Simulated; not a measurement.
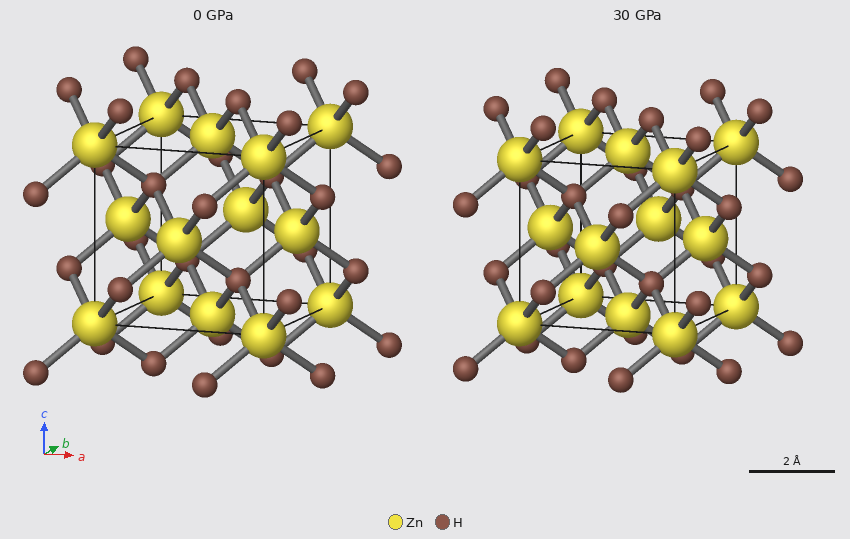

Solid ZnH (a generated structure, set up in F-43m), relaxed (cell and atoms) at several target pressures. The picture shows the first and the last member. The picture is a ball-and-stick view of the conventional cell (4 times the calculation's cell), seen slightly off an axis. Lengths and directions refer to the drawn axes.

Computed with an electronic-structure code: LDA, built-in PAW. (plane-wave cutoff 420 eV; k-point mesh 10 × 10 × 10; occupations fermi-dirac; smearing width 0.05 eV; no spin polarisation; cell and atoms relaxed; force threshold 0.01 eV/Å)

| pressure (GPa) | volume (Å³/atom) | a (Å) |
| --- | --- | --- |
| 0 | 9.841 | 4.286 |
| 2 | 9.559 | 4.245 |
| 5 | 9.213 | 4.193 |
| 10 | ? | ? |
| 20 | 8.100 | 4.017 |
| 30 | 7.635 | 3.938 |

### Fill in the missing row.

Murnaghan's form V = V₀(1 + B′P/B₀)^(−1/B′), with V₀ = 9.841 Å³ from the row at zero pressure, fits the other rows with B₀ = 65.7 GPa and B′ = 4.27 (largest miss 0.004 Å³). At 10 GPa it gives 9.841 × (1 + 4.27 × 10/65.7)^(−1/4.27) = 8.752 Å³ per atom. The calculation gives 8.753 Å³/atom (a = 4.122 Å). The estimate is 0.001 Å³/atom too low. From the first member to the last: H–Zn 1.856 → 1.705 Å.

The whole series:

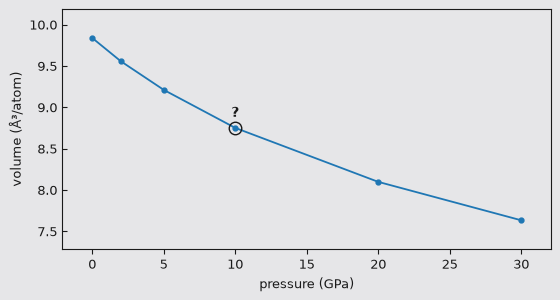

Whether another phase lies lower wasn't checked.

Cost: 6 timed runs behind this (LDA cell relaxation; inputs of 2 atoms) took 5.4 to 6.7 s of wall time each (median 6.1 s), on 2 threads of Arm Neoverse V2. Launch command: `dft run input.yaml --threads 2 --pin off --max-ram 5632MiB --backend cpu --events-out ev --progress --plain --runs-dir out`. The hosts were shared, and the program was a development build.
